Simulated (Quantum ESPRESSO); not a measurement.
# Cu (Fmmm) in Quantum ESPRESSO: single point with PBEsol

Aim: the single point of Cu with PBEsol.

All numbers are computed with Quantum ESPRESSO 7.5; they aren't measurements. Logs are shortened: lines on timing, memory, paths and dates and some standing lists are left out, and cuts for length are marked.

### Step 1. The crystal as given

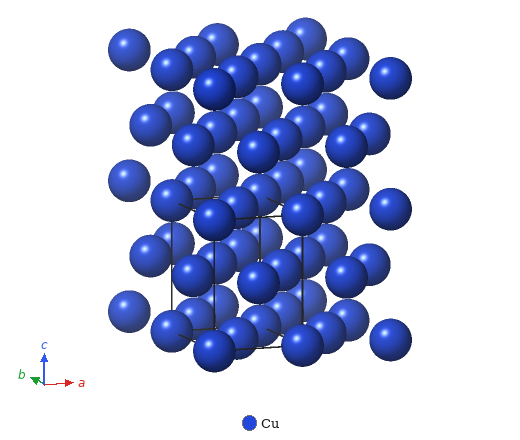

The structure, seen slightly off an axis (copper blue).

The cell was built by a generator and needn't be a form met in nature.

### Step 2. Single point, PBEsol

pw.in reads:

```
&CONTROL
  calculation = 'scf'
  prefix = 'pwscf'
  outdir = './tmp'
  pseudo_dir = './pseudo'
  tprnfor = .true.
  tstress = .true.
  disk_io = 'nowf'
/
&SYSTEM
  ibrav = 0
  nat = 1
  ntyp = 1
  ecutwfc = 56
  ecutrho = 448
  nbnd = 16
  occupations = 'smearing'
  smearing = 'mp'
  degauss = 0.00734986
/
&ELECTRONS
  conv_thr = 2d-10
  electron_maxstep = 120
  mixing_beta = 0.5
/
ATOMIC_SPECIES
Cu    63.5460 cu_pbesol_v1.2.uspp.F.UPF
CELL_PARAMETERS angstrom
   1.6400000000    2.3193102423    0.0000000000
  -1.6400000000    2.3193102423    0.0000000000
   0.0000000000    2.3193102423    2.1500000000
ATOMIC_POSITIONS crystal
Cu     0.0000000000    0.0000000000    0.0000000000
K_POINTS automatic
16 16 16 0 0 0
```

Potentials or basis: GBRV 1.5 PBEsol.

On the command line:

```
$ OMP_NUM_THREADS=1 pw.x -in pw.in > pw.out
```

pw.out:

```text
This program is part of the open-source Quantum ESPRESSO suite
     for quantum simulation of materials; please cite
         "P. Giannozzi et al., J. Phys.:Condens. Matter 21 395502 (2009);
         "P. Giannozzi et al., J. Phys.:Condens. Matter 29 465901 (2017);
         "P. Giannozzi et al., J. Chem. Phys. 152 154105 (2020);
     in publications or presentations arising from this work. More details at

     Message from routine setup:
     using ibrav=0 with symmetry is DISCOURAGED, use correct ibrav instead

     G-vector sticks info
     --------------------
     sticks:   dense  smooth     PW     G-vecs:    dense   smooth      PW
     Sum         969     483    173                17639     6249    1407

     Using Slab Decomposition

     bravais-lattice index     =            0
     lattice parameter (alat)  =       5.3679  a.u.
     unit-cell volume          =     110.3742 (a.u.)^3
     number of atoms/cell      =            1
     number of atomic types    =            1
     number of electrons       =        19.00
     number of Kohn-Sham states=           16
     kinetic-energy cutoff     =      56.0000  Ry
     charge density cutoff     =     448.0000  Ry
     scf convergence threshold =      2.0E-10
     mixing beta               =       0.5000
     number of iterations used =            8  plain     mixing
     Exchange-correlation= SLA  PW   PSX  PSC
                           (   1   4  10   8   0   0   0)

     celldm(1)=   5.367887  celldm(2)=   0.000000  celldm(3)=   0.000000
     celldm(4)=   0.000000  celldm(5)=   0.000000  celldm(6)=   0.000000

     crystal axes: (cart. coord. in units of alat)
               a(1) = (   0.577350   0.816497   0.000000 )
               a(2) = (  -0.577350   0.816497   0.000000 )
               a(3) = (   0.000000   0.816497   0.756892 )

     reciprocal axes: (cart. coord. in units 2 pi/alat)
               b(1) = (  0.866025  0.612372 -0.660596 )
               b(2) = ( -0.866025  0.612372 -0.660596 )
               b(3) = (  0.000000 -0.000000  1.321192 )

     PseudoPot. # 1 for Cu read from file:
     cu_pbesol_v1.2.uspp.F.UPF
     Pseudo is Ultrasoft + core correction, Zval = 19.0
     Generated by new atomic code, or converted to UPF format
     Using radial grid of  867 points,  6 beta functions with:
                l(1) =   0
                l(2) =   0
                l(3) =   1
                l(4) =   1
                l(5) =   2
                l(6) =   2
     Q(r) pseudized with  8 coefficients,  rinner =    1.150   1.150   1.150
                                                       1.150   1.150

     atomic species   valence    mass     pseudopotential
     Cu               19.00    63.54600     Cu( 1.00)

      8 Sym. Ops., with inversion, found

   Cartesian axes

     site n.     atom                  positions (alat units)
         1        Cu     tau(   1) = (   0.0000000   0.0000000   0.0000000  )

     number of k points=   621  Methfessel-Paxton smearing, width (Ry)=  0.0073

     Number of k-points >= 100: set verbosity='high' to print them.

     Dense  grid:    17639 G-vectors     FFT dimensions: (  40,  40,  45)

     Smooth grid:     6249 G-vectors     FFT dimensions: (  25,  25,  30)

     Check: negative core charge=   -0.000002

     Initial potential from superposition of free atoms

     starting charge      18.0000, renormalised to      19.0000
     Starting wfcs are   13 randomized atomic wfcs +    3 random wfcs

     Self-consistent Calculation

     iteration #  1     ecut=    56.00 Ry     beta= 0.50
     Davidson diagonalization with overlap
     ethr =  1.00E-02,  avg # of iterations =  6.0

     total energy              =    -399.58842862 Ry
     estimated scf accuracy    <       7.21265953 Ry

     iteration #  2     ecut=    56.00 Ry     beta= 0.50
     Davidson diagonalization with overlap
     ethr =  1.00E-02,  avg # of iterations =  3.0

     total energy              =    -402.96708089 Ry
     estimated scf accuracy    <       8.23770347 Ry

     iteration #  3     ecut=    56.00 Ry     beta= 0.50
     Davidson diagonalization with overlap
     ethr =  1.00E-02,  avg # of iterations =  2.0

     total energy              =    -403.49697594 Ry
     estimated scf accuracy    <       0.96162119 Ry

     iteration #  4     ecut=    56.00 Ry     beta= 0.50
     Davidson diagonalization with overlap
     ethr =  5.06E-03,  avg # of iterations =  1.0

     total energy              =    -403.51405815 Ry
     estimated scf accuracy    <       0.31370412 Ry

     iteration #  5     ecut=    56.00 Ry     beta= 0.50
     Davidson diagonalization with overlap
     ethr =  1.65E-03,  avg # of iterations =  1.0

     total energy              =    -403.40347359 Ry
     estimated scf accuracy    <       0.27702149 Ry

     iteration #  6     ecut=    56.00 Ry     beta= 0.50
     Davidson diagonalization with overlap
     ethr =  1.46E-03,  avg # of iterations =  2.0

     total energy              =    -403.47726924 Ry
     estimated scf accuracy    <       0.04619816 Ry

     iteration #  7     ecut=    56.00 Ry     beta= 0.50
     Davidson diagonalization with overlap
     ethr =  2.43E-04,  avg # of iterations =  1.2

     total energy              =    -403.47732903 Ry
     estimated scf accuracy    <       0.03965038 Ry

     iteration #  8     ecut=    56.00 Ry     beta= 0.50
     Davidson diagonalization with overlap
     ethr =  2.09E-04,  avg # of iterations =  1.1

     total energy              =    -403.46368327 Ry
     estimated scf accuracy    <       0.04198204 Ry

     iteration #  9     ecut=    56.00 Ry     beta= 0.50
     Davidson diagonalization with overlap
     ethr =  2.09E-04,  avg # of iterations =  1.0

     total energy              =    -403.47048684 Ry
     estimated scf accuracy    <       0.00107846 Ry

     iteration # 10     ecut=    56.00 Ry     beta= 0.50
     Davidson diagonalization with overlap
     ethr =  5.68E-06,  avg # of iterations =  2.4

     total energy              =    -403.47054463 Ry
     estimated scf accuracy    <       0.00059763 Ry

     iteration # 11     ecut=    56.00 Ry     beta= 0.50
     Davidson diagonalization with overlap
     ethr =  3.15E-06,  avg # of iterations =  1.1

     total energy              =    -403.47052396 Ry
     estimated scf accuracy    <       0.00030996 Ry

     iteration # 12     ecut=    56.00 Ry     beta= 0.50
     Davidson diagonalization with overlap
     ethr =  1.63E-06,  avg # of iterations =  1.1

     total energy              =    -403.47054659 Ry
     estimated scf accuracy    <       0.00057556 Ry

     iteration # 13     ecut=    56.00 Ry     beta= 0.50
     Davidson diagonalization with overlap
     ethr =  1.63E-06,  avg # of iterations =  1.0

     total energy              =    -403.47050590 Ry
     estimated scf accuracy    <       0.00032687 Ry

     iteration # 14     ecut=    56.00 Ry     beta= 0.50
     Davidson diagonalization with overlap
     ethr =  1.63E-06,  avg # of iterations =  1.0

     total energy              =    -403.47052076 Ry
     estimated scf accuracy    <       0.00016977 Ry

     iteration # 15     ecut=    56.00 Ry     beta= 0.50
     Davidson diagonalization with overlap
     ethr =  8.94E-07,  avg # of iterations =  1.0

     total energy              =    -403.47051490 Ry
     estimated scf accuracy    <       0.00017563 Ry

     iteration # 16     ecut=    56.00 Ry     beta= 0.50
     Davidson diagonalization with overlap
     ethr =  8.94E-07,  avg # of iterations =  1.0

     total energy              =    -403.47049051 Ry
     estimated scf accuracy    <       0.00013142 Ry

     iteration # 17     ecut=    56.00 Ry     beta= 0.50
     Davidson diagonalization with overlap
     ethr =  6.92E-07,  avg # of iterations =  1.0

     total energy              =    -403.47049959 Ry
     estimated scf accuracy    <       0.00000975 Ry

     iteration # 18     ecut=    56.00 Ry     beta= 0.50
     Davidson diagonalization with overlap
     ethr =  5.13E-08,  avg # of iterations =  1.0

     total energy              =    -403.47049814 Ry
     estimated scf accuracy    <       0.00001036 Ry

     iteration # 19     ecut=    56.00 Ry     beta= 0.50
     Davidson diagonalization with overlap
     ethr =  5.13E-08,  avg # of iterations =  1.0

     total energy              =    -403.47049853 Ry
     estimated scf accuracy    <       0.00000145 Ry

     iteration # 20     ecut=    56.00 Ry     beta= 0.50
     Davidson diagonalization with overlap
     ethr =  7.65E-09,  avg # of iterations =  1.0

     total energy              =    -403.47049856 Ry
     estimated scf accuracy    <       0.00000064 Ry

     iteration # 21     ecut=    56.00 Ry     beta= 0.50
     Davidson diagonalization with overlap
     ethr =  3.36E-09,  avg # of iterations =  1.0

     total energy              =    -403.47049855 Ry
     estimated scf accuracy    <       0.00000059 Ry

     iteration # 22     ecut=    56.00 Ry     beta= 0.50
     Davidson diagonalization with overlap
     ethr =  3.10E-09,  avg # of iterations =  1.0

     total energy              =    -403.47049842 Ry
     estimated scf accuracy    <       0.00000053 Ry

     iteration # 23     ecut=    56.00 Ry     beta= 0.50
     Davidson diagonalization with overlap
     ethr =  2.77E-09,  avg # of iterations =  1.0

     total energy              =    -403.47049846 Ry
     estimated scf accuracy    <       0.00000001 Ry

     iteration # 24     ecut=    56.00 Ry     beta= 0.50
     Davidson diagonalization with overlap
     ethr =  7.31E-11,  avg # of iterations =  2.0

     End of self-consistent calculation

     Number of k-points >= 100: set verbosity='high' to print the bands.

     the Fermi energy is    10.1569 ev

!    total energy              =    -403.47049847 Ry
     estimated scf accuracy    <          3.8E-11 Ry
     smearing contrib. (-TS)   =      -0.00002380 Ry
     internal energy E=F+TS    =    -403.47047467 Ry

     The total energy is F=E-TS. E is the sum of the following terms:
     one-electron contribution =    -311.25500258 Ry
     hartree contribution      =     163.32212954 Ry
     xc contribution           =     -38.27707186 Ry
     ewald contribution        =    -217.26052976 Ry

     convergence has been achieved in  24 iterations

     Forces acting on atoms (cartesian axes, Ry/au):

     atom    1 type  1   force =     0.00000000    0.00000000    0.00000000

     Total force =     0.000000     Total SCF correction =     0.000000

     Computing stress (Cartesian axis) and pressure

          total   stress  (Ry/bohr**3)                   (kbar)     P=     -238.93
  -0.00159772   0.00000000  -0.00000000         -235.03        0.00       -0.00
  -0.00000000  -0.00169579   0.00000000           -0.00     -249.46        0.00
  -0.00000000   0.00000000  -0.00157912           -0.00        0.00     -232.30

=------------------------------------------------------------------------------=
   JOB DONE.
=------------------------------------------------------------------------------=
```

Wall time 6.4 min (1 thread of Arm Neoverse N1, shared host); peak memory 0.21 GiB.

What came out:

```yaml
Free_energy: -5489.4958 eV
Pressure: -23.9 GPa
Band_gap_on_the_k_mesh: none (metal or under the smearing width)
```

Levels at points of the mesh, in eV from the Fermi level:
```tsv
k point	band 7	band 8	band 9	band 10	band 11	band 12
(0.00, 0.00, 0.00)	-2.21	-2.11	-1.65	-1.55	20.24	21.28
(0.00, 0.00, -0.50)	-1.63	-1.61	-1.09	0.68	3.77	12.60
(0.00, -0.50, 0.00)	-1.69	-1.55	-1.18	0.02	2.74	13.39
(-0.50, -0.50, 0.00)	-1.37	-1.29	-1.16	6.08	6.97	7.48
(-0.50, -0.50, -0.50)	-1.53	-1.46	-1.21	-0.18	2.36	14.06
```

Caveat: so large a pressure means that the cell lies far from this level's equilibrium, or that cutoff or potentials fall short.
